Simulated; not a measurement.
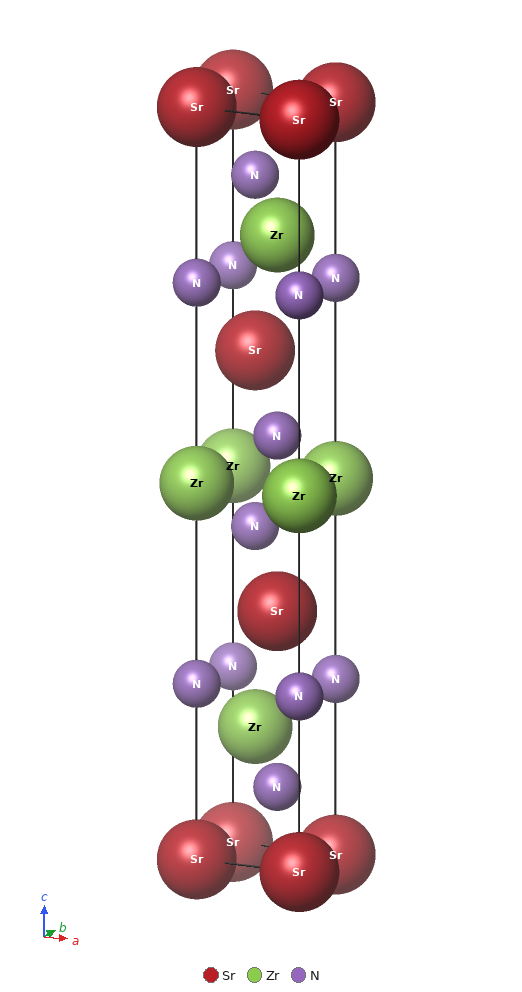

Spheres-only model, viewed slightly off an axis. The edges of the conventional unit cell are marked.

SrZrN2, α-NaFeO₂ type, space group R-3m (No. 166), a = 3.373 Å, b = 3.373 Å, c = 17.750 Å, α = 90.00°, β = 90.00°, γ = 120.00°. Provenance: a structure type filled with these elements by a generator (whether the compound takes this form wasn't checked). Earlier steps of the study may have refined or changed the cell and positions. The program was used for an electronic-structure calculation on it.

This one geometry was computed with an electronic-structure code (DFT, plane waves, PAW) at three levels of theory: HSE06, r2SCAN and PBE. It was relaxed beforehand with r2SCAN.

### Which level gives the highest pressure at this volume, and what does that say about its equilibrium volume?

Highest: PBE (1.4 GPa), which points to the largest equilibrium volume. Lowest, with the smallest volume: HSE06 (-1.8 GPa). Levels within 0.5 GPa of each other can't be told apart.

### How does the band gap change with the level of theory?

PBE: a gap of 0.29 eV, indirect; r2SCAN: a gap of 0.63 eV, indirect; HSE06: a gap of 1.17 eV, indirect.

### Collect the results in a table.

| level | cutoff (eV) | k-mesh of the run's cell | gap (eV) | pressure (GPa) |
| --- | --- | --- | --- | --- |
| HSE06 | 420 | 6×6×6 | 1.17 | -1.8 |
| r2SCAN | 500 | 8×8×8 | 0.63 | 0.0 |
| PBE | 420 | 8×8×8 | 0.29 | 1.4 |

Gaps are taken on the k-mesh, the band path or extra points of each run.

Wall-clock times with 4 atoms in the input: PBE single point, 2.6 s; r2SCAN single point, 7.7 s; HSE06 single point, 3.3 min. They ran on 2 threads (processor not recorded). The times give a sense of scale, and aren't a controlled comparison. The program was a development build.
